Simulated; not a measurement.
# Run report: MgZn₃O₄, geometry relaxation (part 2 of 2)

The same run, continued: MgZn₃O₄ (P-43m, 8 atoms in the cell); DFT, r2SCAN+rVV10, plane waves, PAW, no spin polarisation; cutoff 500 eV, 6×6×6 k-mesh, Fermi–Dirac smearing of 0.03 eV. The structure was built on a prototype by a generator; it need not be a known phase. The geometry comes from this level: PBEsol.

Geometry of the input (Å; fractional positions):
```
4.9395  0.0000  0.0000
0.0000  4.9395  0.0000
0.0000  0.0000  4.9395
Mg 0.0000  0.0000  0.0000
Zn 0.0000  0.5000  0.0000
Zn 0.0000  0.0000  0.5000
Zn 0.5000  0.0000  0.0000
O  0.7808  0.2192  0.7808
O  0.2192  0.7808  0.7808
O  0.7808  0.7808  0.2192
O  0.2192  0.2192  0.2192
```

Output, continued
```
  k-point 0: bands = ["-71.6422", "-36.8010", "-36.8010", "-36.8010", "-14.8891", "-14.1285", "-14.1285", "-14.1285", "-2.4278", "-2.2547", "-2.2547", "-2.2547", "-2.1486", "-2.1486", "-1.8089", "-1.8089", "-1.8089", "-1.5611", "-1.5611", "-1.3493", "-1.3493", "-1.3493", "-1.3082", "-0.3559", "-0.3559", "1.3132", "1.3132", "1.3132", "1.4278", "1.6387", "1.6387", "1.6387", "2.8754", "2.8754", "2.8754", "4.8942", "9.4489", "9.4489", "9.4489", "11.7472", "11.7472", "14.5845", "14.7288"]
  k-point 1: bands = ["-71.6422", "-36.8012", "-36.8010", "-36.8010", "-14.8581", "-14.1615", "-14.1282", "-14.1282", "-2.4131", "-2.3208", "-2.2399", "-2.2399", "-2.1101", "-2.1073", "-1.8315", "-1.8315", "-1.8139", "-1.5968", "-1.5495", "-1.3693", "-1.3216", "-1.3203", "-1.3203", "-0.3887", "-0.1897", "1.1235", "1.1235", "1.2153", "1.4548", "1.6123", "1.7942", "1.7942", "2.5815", "2.8446", "2.8446", "5.3820", "9.2868", "9.7284", "9.7284", "11.7420", "11.7733", "14.4457", "14.4768"]
  k-point 2: bands = ["-71.6422", "-36.8016", "-36.8010", "-36.8010", "-14.7852", "-14.2382", "-14.1274", "-14.1274", "-2.4655", "-2.3372", "-2.2064", "-2.2064", "-2.0288", "-2.0120", "-1.8782", "-1.8782", "-1.8314", "-1.6878", "-1.5101", "-1.4077", "-1.3656", "-1.2600", "-1.2600", "-0.4594", "0.2068", "0.8660", "0.8660", "1.0330", "1.3683", "1.5613", "2.0075", "2.0075", "2.2075", "2.7561", "2.7561", "6.3440", "8.7671", "10.4189", "10.4189", "11.7318", "11.9006", "14.1090", "14.3540"]
  k-point 19: bands = ["-71.6422", "-36.8018", "-36.8018", "-36.8018", "-14.4861", "-14.2582", "-14.2582", "-14.2582", "-2.2964", "-2.2964", "-2.2964", "-2.0145", "-2.0145", "-2.0145", "-1.8025", "-1.8025", "-1.6899", "-1.4032", "-1.4032", "-1.4032", "-1.3645", "-1.3645", "-1.3645", "-0.9342", "-0.9342", "-0.9342", "0.4292", "1.6412", "1.6412", "2.4181", "2.4181", "2.4181", "2.8839", "2.8839", "2.8839", "8.8681", "8.8681", "8.8681", "11.3618", "11.3618", "11.3618", "11.4791", "12.9345"]
--- Relaxed structure (3 steps of the walk, 3 accepted, 1 SCFs on fresh bases) ---
  F+E_penalty+E_count = -14173.20092362 eV   max|allowed force component| = 1.305e-3 eV/Å   (the final SCF, on the basis selected at the relaxed cell)
  cell:  # Å, volume = 119.1927 Å³
    - [4.921337662567178, 2.9892037678510217e-34, 1.5407439555097887e-33]
    - [1.6250033905767303e-34, 4.921337662567178, 1.412348625883973e-33]
    - [1.5407439555097887e-33, 1.412348625883973e-33, 4.921337662567178]
  atoms:
    - { symbol: Mg, position: [-8.231126994471832e-21, -1.0974835992629089e-20, -5.487417996314559e-21] }
    - { symbol: Zn, position: [-8.231126994472e-21, 0.5, -5.4874179963144904e-21] }
    - { symbol: Zn, position: [-8.231126994471933e-21, -1.0974835992629176e-20, 0.5] }
    - { symbol: Zn, position: [0.5, -1.0974835992629101e-20, -5.4874179963146334e-21] }
    - { symbol: O, position: [0.7812720905483159, 0.2187279094516842, 0.7812720905483159] }
    - { symbol: O, position: [0.2187279094516842, 0.7812720905483159, 0.7812720905483159] }
    - { symbol: O, position: [0.7812720905483159, 0.7812720905483159, 0.2187279094516842] }
    - { symbol: O, position: [0.2187279094516842, 0.2187279094516842, 0.2187279094516842] }
```

File rho_z.tsv
```
# z_ang	rho[e/angstrom^3]
# format = dft-planar-average/11
# lattice	4.921337663	0.000000000	0.000000000
# lattice	0.000000000	4.921337663	0.000000000
# lattice	0.000000000	0.000000000	4.921337663
# sites	8
# site	12	-0.000000000	-0.000000000	-0.000000000
# site	30	-0.000000000	2.460668831	-0.000000000
# site	30	-0.000000000	-0.000000000	2.460668831
# site	30	2.460668831	-0.000000000	-0.000000000
# site	8	3.844903764	1.076433899	3.844903764
# site	8	1.076433899	3.844903764	3.844903764
# site	8	3.844903764	3.844903764	1.076433899
# site	8	1.076433899	1.076433899	1.076433899
0.000000	1.911918e0
0.109363	1.735091e0
0.218726	1.320220e0
0.328089	8.949764e-1
0.437452	6.091359e-1
0.546815	4.848598e-1
0.656178	4.753684e-1
0.765541	5.219553e-1
0.874904	5.787928e-1
0.984268	6.166798e-1
1.093631	6.194420e-1
1.202994	5.811995e-1
1.312357	5.060751e-1
1.421720	4.088540e-1
1.531083	3.119377e-1
1.640446	2.355940e-1
1.749809	1.883922e-1
1.859172	1.703478e-1
1.968535	1.861285e-1
2.077898	2.504035e-1
2.187261	3.744269e-1
2.296624	5.343366e-1
2.405987	6.537252e-1
2.515350	6.537252e-1
2.624713	5.343366e-1
2.734076	3.744269e-1
2.843440	2.504035e-1
2.952803	1.861285e-1
3.062166	1.703478e-1
3.171529	1.883922e-1
3.280892	2.355940e-1
3.390255	3.119377e-1
3.499618	4.088540e-1
3.608981	5.060751e-1
3.718344	5.811995e-1
3.827707	6.194420e-1
3.937070	6.166798e-1
4.046433	5.787928e-1
4.155796	5.219553e-1
4.265159	4.753684e-1
4.374522	4.848598e-1
4.483885	6.091359e-1
4.593248	8.949764e-1
4.702612	1.320220e0
4.811975	1.735091e0
```

File v_z.tsv
```
# z_ang	v_es[eV]	v_tot[eV]
# format = dft-planar-average/11
# xc	r2scan
# density_cutoff_ev	2500
# datasets	Mg=:simpson_from_first_knot:soft:shift=0	Zn=:simpson_from_first_knot:soft:shift=0	O=:simpson_from_first_knot:soft:shift=0
# lattice	4.921337663	0.000000000	0.000000000
# lattice	0.000000000	4.921337663	0.000000000
# lattice	0.000000000	0.000000000	4.921337663
# sites	8
# site	12	-0.000000000	-0.000000000	-0.000000000
# site	30	-0.000000000	2.460668831	-0.000000000
# site	30	-0.000000000	-0.000000000	2.460668831
# site	30	2.460668831	-0.000000000	-0.000000000
# site	8	3.844903764	1.076433899	3.844903764
# site	8	1.076433899	3.844903764	3.844903764
# site	8	3.844903764	3.844903764	1.076433899
# site	8	1.076433899	1.076433899	1.076433899
0.000000	-5.146029e0	-1.684056e1
0.109363	-4.851988e0	-1.651448e1
0.218726	-4.006647e0	-1.558690e1
0.328089	-2.744341e0	-1.416653e1
0.437452	-1.554218e0	-1.271073e1
0.546815	-6.657585e-1	-1.161366e1
0.656178	1.171610e-1	-1.069007e1
0.765541	8.439921e-1	-9.882654e0
0.874904	1.460770e0	-9.207156e0
0.984268	1.968204e0	-8.541334e0
1.093631	2.491586e0	-7.837547e0
1.202994	3.204299e0	-6.887628e0
1.312357	4.130843e0	-5.653966e0
1.421720	5.148743e0	-4.185033e0
1.531083	6.111429e0	-2.681500e0
1.640446	6.901738e0	-1.335283e0
1.749809	7.342198e0	-3.891038e-1
1.859172	7.226305e0	-1.414316e-1
1.968535	6.829722e0	-2.787481e-1
2.077898	6.428531e0	-5.476439e-1
2.187261	6.057950e0	-8.448866e-1
2.296624	5.781820e0	-1.108868e0
2.405987	5.635196e0	-1.240885e0
2.515350	5.635196e0	-1.240885e0
2.624713	5.781820e0	-1.108868e0
2.734076	6.057950e0	-8.448866e-1
2.843440	6.428531e0	-5.476439e-1
2.952803	6.829722e0	-2.787481e-1
3.062166	7.226305e0	-1.414316e-1
3.171529	7.342198e0	-3.891038e-1
3.280892	6.901738e0	-1.335283e0
3.390255	6.111429e0	-2.681500e0
3.499618	5.148743e0	-4.185033e0
3.608981	4.130843e0	-5.653966e0
3.718344	3.204299e0	-6.887628e0
3.827707	2.491586e0	-7.837547e0
3.937070	1.968204e0	-8.541334e0
4.046433	1.460770e0	-9.207156e0
4.155796	8.439921e-1	-9.882654e0
4.265159	1.171610e-1	-1.069007e1
4.374522	-6.657585e-1	-1.161366e1
4.483885	-1.554218e0	-1.271073e1
4.593248	-2.744341e0	-1.416653e1
4.702612	-4.006647e0	-1.558690e1
4.811975	-4.851988e0	-1.651448e1
```

Trajectory as extended XYZ (Å, eV, eV/Å), 4 frames, from step=1 to step=4
```
8
Lattice="4.9395 0.0000 0.0000 0.0000 4.9395 0.0000 0.0000 0.0000 4.9395" Properties=species:S:1:pos:R:3:forces:R:3 step=1 energy=-14173.19407 pressure_GPa=-1.29
Mg    0.0000    0.0000    0.0000    0.0000   0.0000   0.0000
Zn    0.0000    2.4697    0.0000    0.0000   0.0000   0.0000
Zn    0.0000    0.0000    2.4697    0.0000   0.0000   0.0000
Zn    2.4697    0.0000    0.0000    0.0000   0.0000   0.0000
O     3.8569    1.0826    3.8569    0.1108  -0.1108   0.1108
O     1.0826    3.8569    3.8569   -0.1108   0.1108   0.1108
O     3.8569    3.8569    1.0826    0.1108   0.1108  -0.1108
O     1.0826    1.0826    1.0826   -0.1108  -0.1108  -0.1108
8
Lattice="4.9321 0.0000 0.0000 0.0000 4.9321 0.0000 0.0000 0.0000 4.9321" Properties=species:S:1:pos:R:3:forces:R:3 step=2 energy=-14173.19880 pressure_GPa=-0.76
Mg    0.0000    0.0000    0.0000    0.0000   0.0000   0.0000
Zn    0.0000    2.4661    0.0000    0.0000   0.0000   0.0000
Zn    0.0000    0.0000    2.4661    0.0000   0.0000   0.0000
Zn    2.4661    0.0000    0.0000    0.0000   0.0000   0.0000
O     3.8521    1.0800    3.8521    0.0646  -0.0646   0.0646
O     1.0800    3.8521    3.8521   -0.0646   0.0646   0.0646
O     3.8521    3.8521    1.0800    0.0646   0.0646  -0.0646
O     1.0800    1.0800    1.0800   -0.0646  -0.0646  -0.0646
8
Lattice="4.9213 0.0000 0.0000 0.0000 4.9213 0.0000 0.0000 0.0000 4.9213" Properties=species:S:1:pos:R:3:forces:R:3 step=3 energy=-14173.20149 pressure_GPa=0.02
Mg    0.0000    0.0000    0.0000    0.0000   0.0000   0.0000
Zn    0.0000    2.4607    0.0000    0.0000   0.0000   0.0000
Zn    0.0000    0.0000    2.4607    0.0000   0.0000   0.0000
Zn    2.4607    0.0000    0.0000    0.0000   0.0000   0.0000
O     3.8449    1.0764    3.8449   -0.0012   0.0012  -0.0012
O     1.0764    3.8449    3.8449    0.0012  -0.0012  -0.0012
O     3.8449    3.8449    1.0764   -0.0012  -0.0012   0.0012
O     1.0764    1.0764    1.0764    0.0012   0.0012   0.0012
8
Lattice="4.9213 0.0000 0.0000 0.0000 4.9213 0.0000 0.0000 0.0000 4.9213" Properties=species:S:1:pos:R:3:forces:R:3 step=4 energy=-14173.20092 pressure_GPa=0.02
Mg    0.0000    0.0000    0.0000    0.0000   0.0000   0.0000
Zn    0.0000    2.4607    0.0000    0.0000   0.0000   0.0000
Zn    0.0000    0.0000    2.4607    0.0000   0.0000   0.0000
Zn    2.4607    0.0000    0.0000    0.0000   0.0000   0.0000
O     3.8449    1.0764    3.8449   -0.0013   0.0013  -0.0013
O     1.0764    3.8449    3.8449    0.0013  -0.0013  -0.0013
O     3.8449    3.8449    1.0764   -0.0013  -0.0013   0.0013
O     1.0764    1.0764    1.0764    0.0013   0.0013   0.0013
```

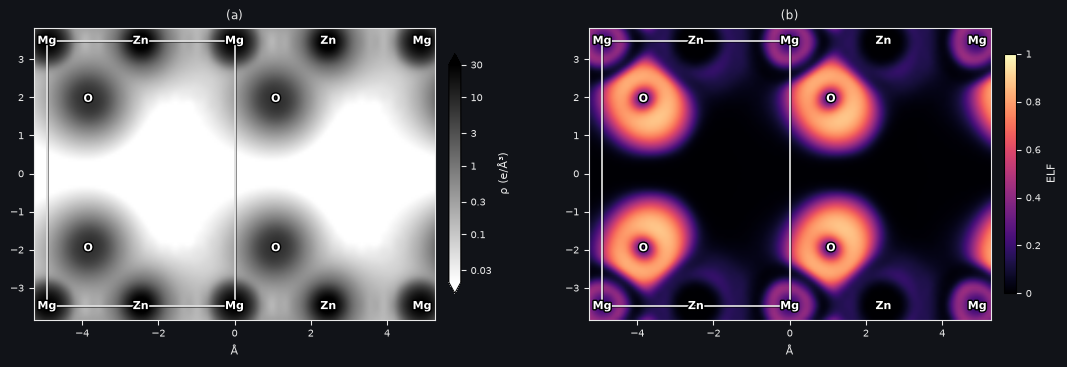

Fig. 1: (a) valence pseudo-density; (b) ELF on the (11̄0) plane of the conventional cell. The section cuts through Mg, Zn and O sites. Mg–O (1.86 Å): the density is about 0.59 e/Å³ at the midpoint; the ELF is about 0.35 at the midpoint. Zn–O (2.06 Å): the density is about 0.51 e/Å³ at the midpoint; the ELF is about 0.25 at the midpoint. Away from the nuclei the density in this plane falls to 0.004 e/Å³ at its lowest. The plotted fields are those of the smooth pseudo-waves, so they aren't physical inside the PAW spheres.

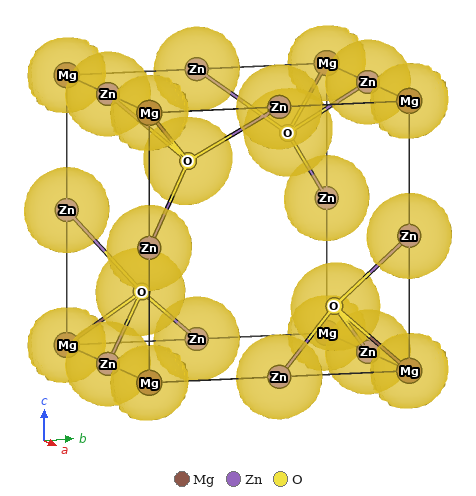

Fig. 2: Isosurface of the valence charge density (pseudo) at 0.8 e/Å³ (yellow), seen slightly off an axis. Sticks mark near contacts. The outline is the cell set on symmetry axes. At this value the density breaks into separate islands; it holds about 75 % of the electrons treated as valence (semicore included). It is pinched off along the Mg–O (1.86 Å) and Zn–O (2.06 Å) contacts. On the grid the lowest density along these lines, outside the cores, is 0.5 e/Å³ (Mg–O, 1.86 Å) and 0.5 e/Å³ (Zn–O, 2.06 Å).

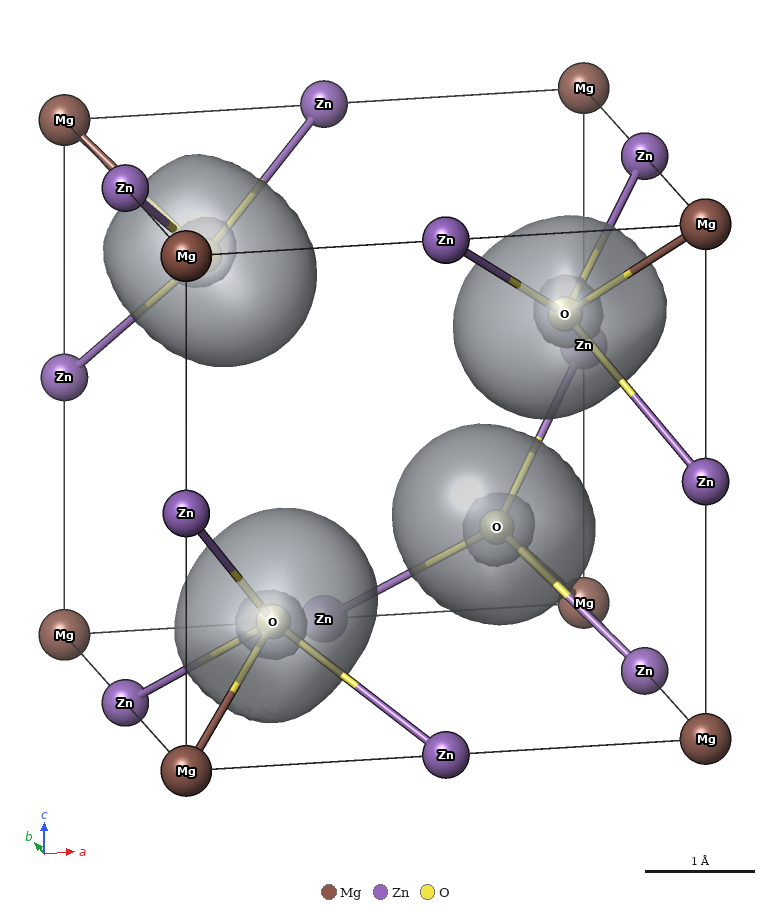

Fig. 3: Isosurface of the ELF at 0.65 (grey), seen slightly off an axis. Core shells and regions of very low density are left out. Sticks mark near contacts. The outline is the cell set on symmetry axes. Values along some short contacts: Mg–O (1.86 Å): the ELF is about 0.35 at the midpoint. Zn–O (2.06 Å): the ELF is about 0.25 at the midpoint.

Results in brief

| quantity | value |
| --- | --- |
| outcome | converged |
| space group (tolerance 0.01 Å) | P-43m (215) |
| electrons treated | 70 |
| free energy | −14173.2009 eV |
| Fermi energy | 3.936 eV |
| gap on the k-point mesh | 2.01 eV |
| pressure | 0.02 GPa |
| final volume | 119.19 Å³ |
| largest force (length of the vector) at the end | 0.002 eV/Å |
| final cell | a = 4.921 Å, b = 4.921 Å, c = 4.921 Å, α = 90.00°, β = 90.00°, γ = 90.00° |
| hardware | 4 threads of Arm Neoverse V2, 24 GiB of memory available, shared host |
| wall time | 33 s (CPU time 2.1 min) |
| peak memory | 0.81 GiB |
